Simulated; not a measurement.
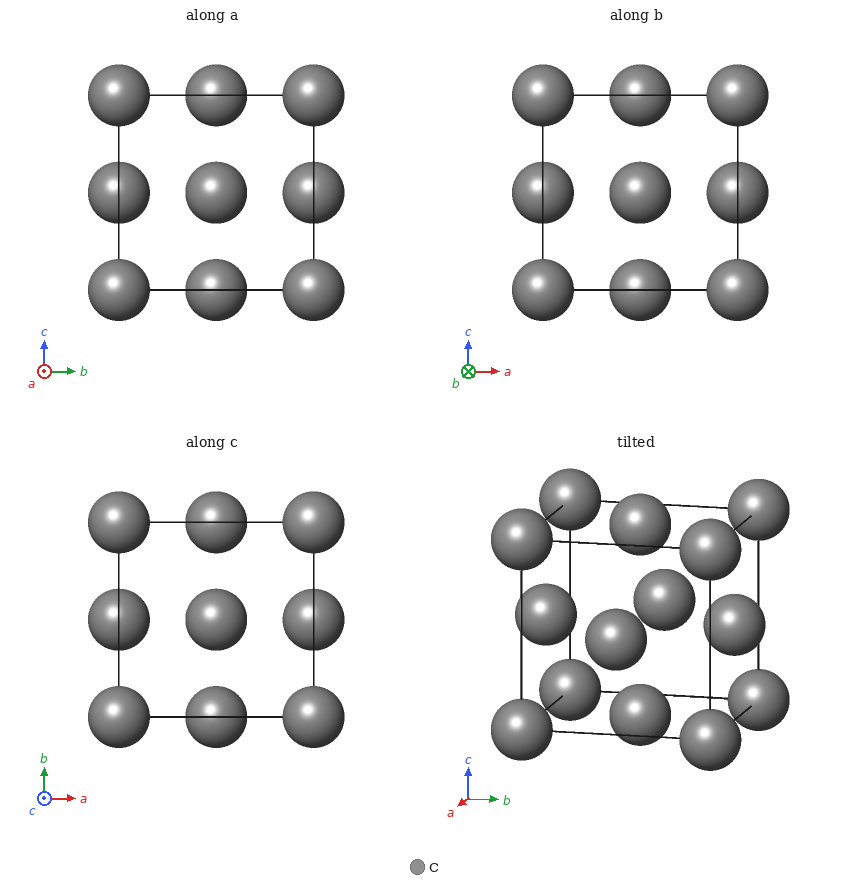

Spheres-only drawing of the structure, looking along the a axis, along the b axis, along the c axis and slightly off an axis. The conventional unit cell is outlined; an atom on or near a face, edge or corner is repeated at each equivalent position.

Lattice parameters: a = 3.086 Å, b = 3.086 Å, c = 3.086 Å, α = 90.00°, β = 90.00°, γ = 90.00°.

Give the structure in the form of a table of Wyckoff sites.

Answer. Space group Fm-3m (No. 225).
```tsv
atom	site	x	y	z
C	4a	0.0000	0.0000	0.0000
```

Starting structure: a structure type filled with this element by a generator (whether the element takes this form wasn't checked). What is shown is the relaxed result from the program, DFT, PBE, PAW with the program's earlier generated frozen-core files (soft_1), scalar-relativistic.

Time and hardware: the run behind this needed 7.6 s of wall time on one thread of Arm Neoverse V1, with a peak memory of 0.26 GiB. The host was shared with other jobs. The program was a development build.
